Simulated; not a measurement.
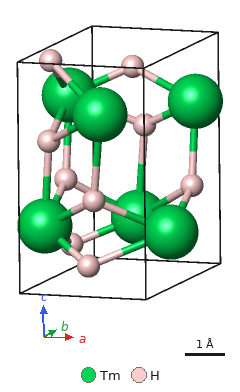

Starting structure of crystalline TmH2 (a generated structure, set up in P1) (coarse preliminary run). A ball-and-stick model of the cell of the calculation, seen slightly off an axis.

Level of theory: DFT PBE, scalar-relativistic, plane waves, PAW; 4f electrons in the core of a trivalent norm-conserving potential.

Input file:
```yaml
crystal:
  lattice:
    - [3.4325642702, 0.0229206649, 0.0063789021]
    - [0.0396997562, 6.0128384445, -0.0986005268]
    - [0.0113871048, -0.1016215898, 6.108177012]
  atoms:
    - { symbol: Tm, position: [0.9991060847, 0.3444754618, 0.2383881989] }
    - { symbol: Tm, position: [0.4599476496, 0.8178758774, 0.2148183417] }
    - { symbol: Tm, position: [0.5683886215, 0.1387650306, 0.7664992073] }
    - { symbol: Tm, position: [1.005003941, 0.679222571, 0.7519024251] }
    - { symbol: H, position: [1.0379727392, 0.3439223676, 0.6054831035] }
    - { symbol: H, position: [0.5275827813, 0.8019088922, 0.6180723151] }
    - { symbol: H, position: [0.4371953862, 0.1849977994, 0.1014905435] }
    - { symbol: H, position: [1.0221518215, 0.6618588123, 0.1105124758] }
    - { symbol: H, position: [1.0443036343, 0.3698713378, 0.9502018194] }
    - { symbol: H, position: [0.4100058178, 0.8474355264, 0.8605186712] }
    - { symbol: H, position: [0.48600558, 0.1834844357, 0.3857659403] }
    - { symbol: H, position: [1.002335943, 0.626181888, 0.3963469581] }
basis:
  ecutwfc: 690
kpoints:
  mp_grid: { grid: [6, 4, 4] }
hamiltonian:
  xc: pbe
  pseudopotentials:
    kind: paw
    paw: { Tm: "pseudopotentials/pbe/nc/lanthanide_3plus/Tm.nc.paw" }
scf:
  occupations: { method: gaussian, width: 0.2 }
  lower_state_search: "off"
output:
  forces: true
  stress: true
  eigenvalues: true
relax:
  adjacent_minimum: "off"
  f_tol: 0.025
  max_steps: 60
  cell: { stress_tol: 0.25 }
```

Command:
```bash
dft run input.yaml --threads 1 --pin off --max-ram 2560MiB --backend cpu --events-out ev --progress --plain --runs-dir out
```

Predict the outcome.

After 5 accepted moves (7 points after the start) the energy has fallen by 200 meV per atom. The largest force component goes from 2.9 to 0.0018 eV/Å. Pressure: 9.74 GPa at the start and 0.01 GPa at the end. At 2 points the geometry stayed and the basis and grid were re-selected for the new cell (energy shift of 1.5 meV per atom at most each time). H10 moves most relative to the cell: 0.43 Å roughly along [2 0 1]. Largest moves by element: H 0.43 Å, Tm 0.31 Å. The drawn cell changes as follows: a 3.433 → 3.494 Å (+1.8 %), b 6.014 → 6.082 Å (+1.1 %), c 6.109 → 6.253 Å (+2.4 %), α 91.9° → 90.0°, β 89.8° → 90.0°, γ 89.2° → 90.0°; the volume changes by +5.4 %. Among the contacts that change: Tm4–H10 1.843 → 2.244 Å, Tm2–Tm4 3.323 → 3.723 Å, Tm3–Tm4 3.125 → 3.507 Å, Tm1–H9 1.779 → 2.154 Å. Bond angles that change, for instance: Tm3–H10–Tm4 127.2° → 102.8°, Tm2–H10–Tm4 99.3° → 115.7°, Tm2–H7–Tm3 100.8° → 115.7°. Within 0.06 Å the space group is P1 at the start and P6_3/mmc at the end; at a tighter tolerance it can be lower.

The structure at the end:

```
Tm H
1.0
     3.49364    0.00024   -0.00007
     0.00022    6.08170   -0.00119
    -0.00015   -0.00146    6.25268
Tm H
4 8
Direct
  0.00005 0.33373 0.25000
  0.50004 0.83373 0.24999
  0.49996 0.16626 0.75000
  0.99995 0.66627 0.75000
  0.00008 0.33389 0.59451
  0.50008 0.83387 0.59450
  0.49989 0.16618 0.09449
  0.99993 0.66617 0.09449
  0.00008 0.33385 0.90551
  0.50008 0.83382 0.90550
  0.49993 0.16614 0.40550
  0.99993 0.66610 0.40550
```

The end point in the same view:

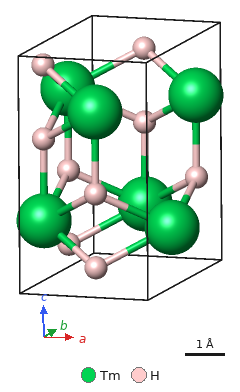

Cost: the PBE cell relaxation behind this (12 atoms in its input) needed 6.3 min on one thread of Arm Neoverse V1, with a peak memory of 0.67 GiB. The host was shared, so the time is rough. The program was a development build.
